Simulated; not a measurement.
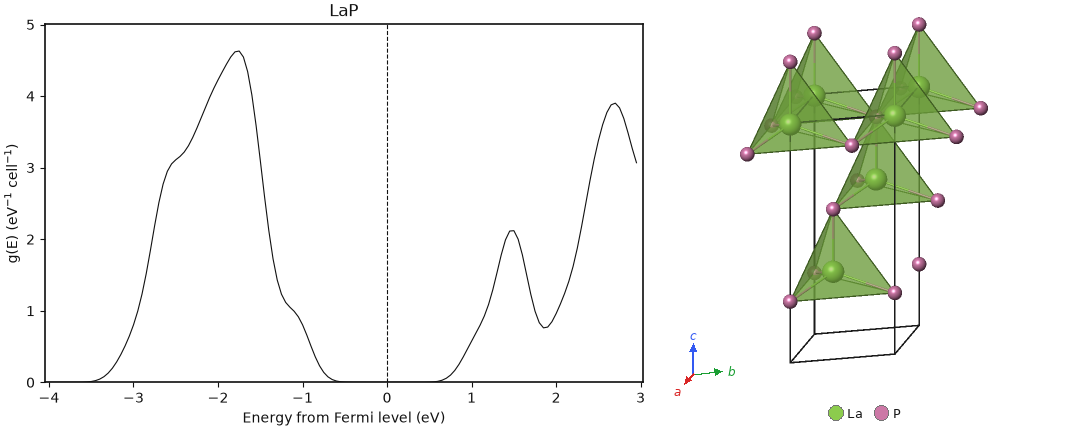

Density of states of LaP, space group R3m, 2 atoms in the cell, zincblende type, epitaxial (111) strain +3.0%, beside the structure. Computed with an electronic-structure code: DFT, HSE06, plane waves, PAW, no spin polarisation, 4×4×4 k mesh, 420 eV cutoff. Energies are counted from the Fermi level, put mid-gap where there is a gap. The curve is built from the levels of the k mesh with Gaussians 0.4 eV wide, which also blur the band edges.

There is a gap; over the k points computed it is 2.10 eV (direct among those points). The upper group of valence states starts about 2.0 eV under the valence-band top (which lies at −1.0 eV on this axis), with a gap beneath it; it holds about 6 electrons a cell. Within the window shown, the tallest peak of the filled states lies 0.7 eV under the valence-band top, at about 4.6 states per eV and cell.

Time and hardware: the HSE06 single point behind this (2 atoms in its input) took 26 s (wall time) on 4 threads of Arm Neoverse V1. The host was shared, so the time is rough. The program was a development build.
